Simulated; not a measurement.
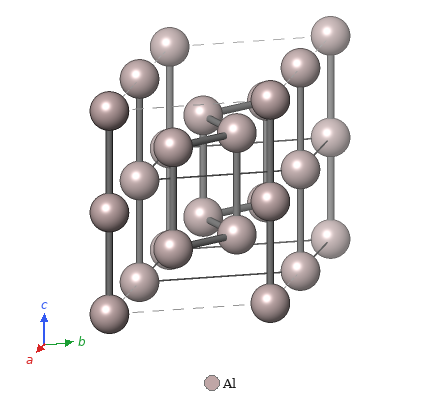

The structure; the drawing may span several cells.

Structure (in its standard cell), the end point of a relaxation with DFT PBE, scalar-relativistic, plane waves, PAW; the starting structure was generated, so it need not be a known form of this composition:

```
CELL_PARAMETERS angstrom
4.61475 0.00000 0.00000
-2.30737 3.99649 0.00000
0.00000 0.00000 2.78982
ATOMIC_POSITIONS crystal
Al 0.33333 0.66667 0.50000
Al 0.00000 0.00000 0.00000
Al 0.66667 0.33333 0.50000
```

**What does the kinematic electron diffraction pattern along [101] look like at 200 kV (B = 1 Å²)?**

The spots form a centred rectangular net whose two shortest vectors correspond to d = 4.00 Å and 2.29 Å, 73.4° apart. They are 0 1 0 (itself too weak to see) and 1 0 -1. The pattern has symmetry 2mm. Reflections such as 0 1 0, 0 2 0, 2 -2 -2 are allowed by the space group alone, but for these atoms absent or too weak to see.

Strongest reflections with d > 0.83 Å, one of each family (|F|² from tabulated Gaussian fits of the electron scattering factors, times a small damping for the curvature of the Ewald sphere):

```csv
hkl,d (Å),I (strongest = 100)
1 0 -1,2.288,100
0 3 0,1.332,45
2 -1 -2,1.194,31
1 2 -1,1.328,20
1 1 -1,1.778,12
2 2 -2,0.889,11
```

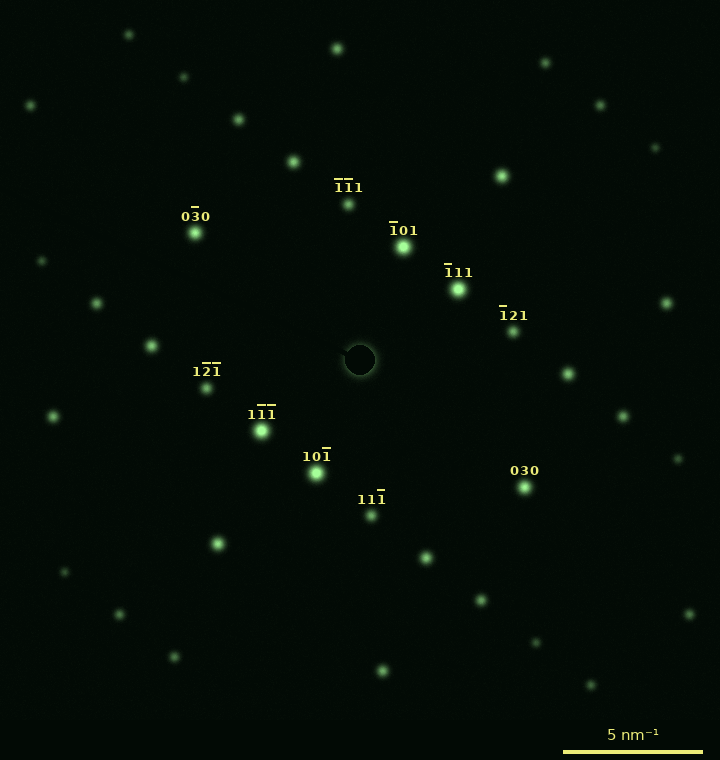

Calculated pattern, seen from the source side with [101] pointing towards the source.

Timing: the PBE cell relaxation behind this (3 atoms in its input) took 21 s (wall time) on one thread (processor not recorded). The program was a development build.
